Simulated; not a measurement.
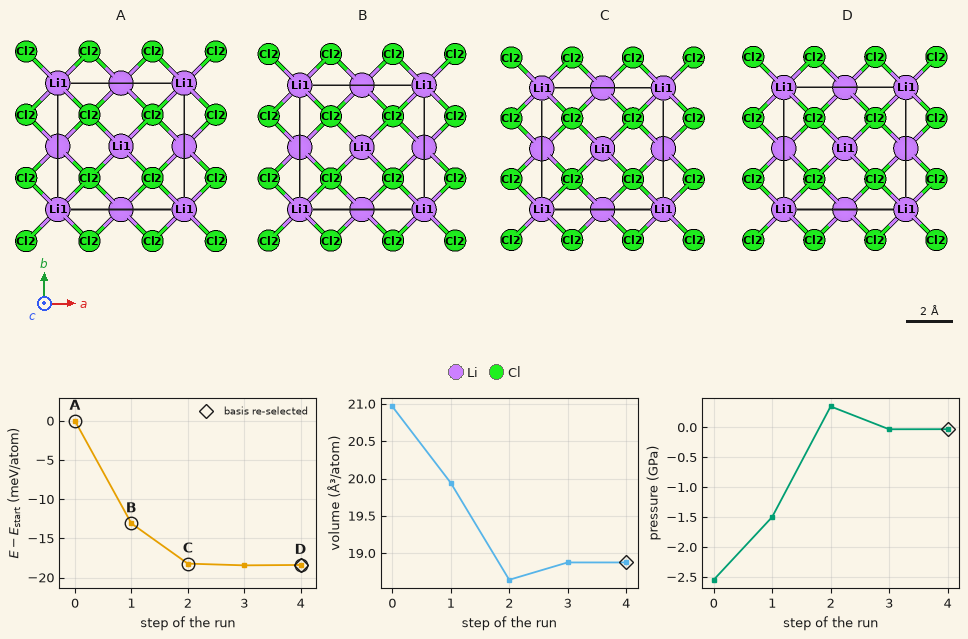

Frames of a relaxation of crystalline LiCl (built on the zincblende type), marked on the history of the run. A ball-and-stick model of the conventional cell (4 times the calculation's cell), seen along the c axis. Lengths and directions refer to the drawn axes.

Level of theory: DFT, LDA, plane waves, PAW. Settings: plane-wave cutoff 420 eV; k-point mesh 8 × 8 × 8; occupations fermi dirac; smearing width 0.02 eV; no spin polarisation; cell and atoms relaxed; force threshold 0.005 eV/Å.

### What happens along the run?

Over 3 accepted moves (4 points after the start) the energy falls by 18.4 meV per atom. All forces vanish by symmetry, so only the cell relaxes. Pressure: −2.54 GPa at the start and −0.03 GPa at the end. At 1 point the geometry stayed and the basis and grid were re-selected for the new cell (energy shift of 0.1 meV per atom at most each time). No atom moves by more than 0.005 Å relative to the cell. The volume changes by −10.0 %, with a = b = c 5.515 → 5.325 Å (−3.4 %). Among the contacts that change: Li1–Cl2 2.388 → 2.306 Å. The space group stays F-43m (No. 216). From step 0 to 1: volume −4.9 %, energy −13.1 meV per atom. From step 1 to 2: volume −6.5 %, energy −5.1 meV per atom. From step 2 to 4: volume +1.2 %, energy −0.2 meV per atom.

```json
{"step": "0", "E − E(0), meV/atom": "0.00", "pressure, GPa": "-2.54", "volume, Å³/atom": "20.966", "note": ""}
{"step": "1", "E − E(0), meV/atom": "-13.09", "pressure, GPa": "-1.50", "volume, Å³/atom": "19.942", "note": ""}
{"step": "2", "E − E(0), meV/atom": "-18.22", "pressure, GPa": "0.35", "volume, Å³/atom": "18.644", "note": ""}
{"step": "3", "E − E(0), meV/atom": "-18.44", "pressure, GPa": "-0.03", "volume, Å³/atom": "18.876", "note": ""}
{"step": "4", "E − E(0), meV/atom": "-18.39", "pressure, GPa": "-0.03", "volume, Å³/atom": "18.876", "note": "same geometry, new basis"}
```

The LDA relaxation behind this (2 atoms in its input) took 3.1 s of wall time on 2 threads (processor not recorded). The command was `dft run input.yaml --threads 2 --pin off --max-ram 2211MiB --backend cpu --events-out ev --progress --plain --runs-dir out`. The program was a development build.
